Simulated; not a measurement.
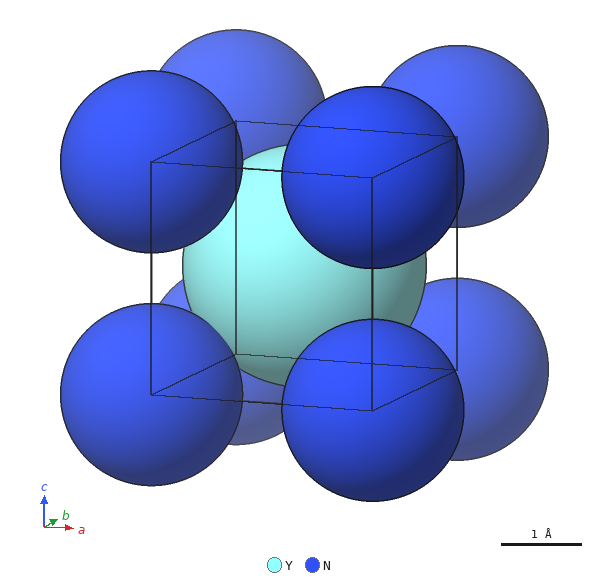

A space-filling rendering, viewed slightly off an axis. The edges of the conventional unit cell are marked. Cell: a = 3.00 Å, b = 3.00 Å, c = 3.00 Å, α = 90.00°, β = 90.00°, γ = 90.00°.

The structure comes from a structure type filled with these elements by a generator (whether the compound takes this form wasn't checked). Earlier steps of the study may have refined or changed the cell and positions. It was run through an electronic-structure code as a DFT input.

Q: Describe the arrangement of the atoms.

A: The formula is YN. It is primitive cubic, space group Pm-3m (No. 221). The arrangement is known as caesium chloride (CsCl, B2) type. The cell has 2 atoms, namely 1 Y, 1 N. Y bonds to eight N in a cubic arrangement at about 2.6 Å. Each N has eight Y in a cubic arrangement at about 2.6 Å.

Calculation details: unnamed code, DFT PBE, scalar-relativistic, plane waves, PAW; an energy cutoff of 420 eV, an 18×18×18 grid in reciprocal space, Gaussian smearing of 0.1 eV, no spin polarisation.

Q: Does it come out as a metal, or with a gap?

A: No gap: in this calculation bands cross the Fermi level.

Q: How are the electrons shared out in a Bader analysis?

A: Y +1.80 e; N -1.80 e.

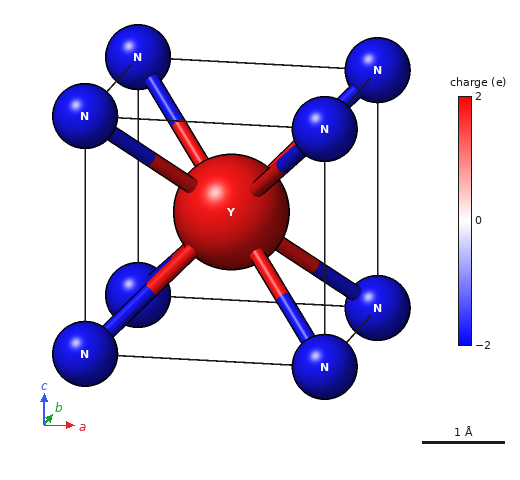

The atoms coloured by those charges. The run's cell of 2 atoms is drawn.

Q: Can this geometry be taken as optimised?

A: Yes. All forces vanish to within 0.01 eV/Å. The pressure is 0.0 GPa, close to zero.

Timing: the PBE single point behind this (2 atoms in its input) needed 19 s on one thread of Arm Neoverse V1, with a peak memory of 0.35 GiB. The command was `dft run input.yaml --threads 1 --pin off --max-ram 2048MiB --backend cpu --events-out ev --progress --plain --runs-dir out`. The host was shared, and the program was a development build.
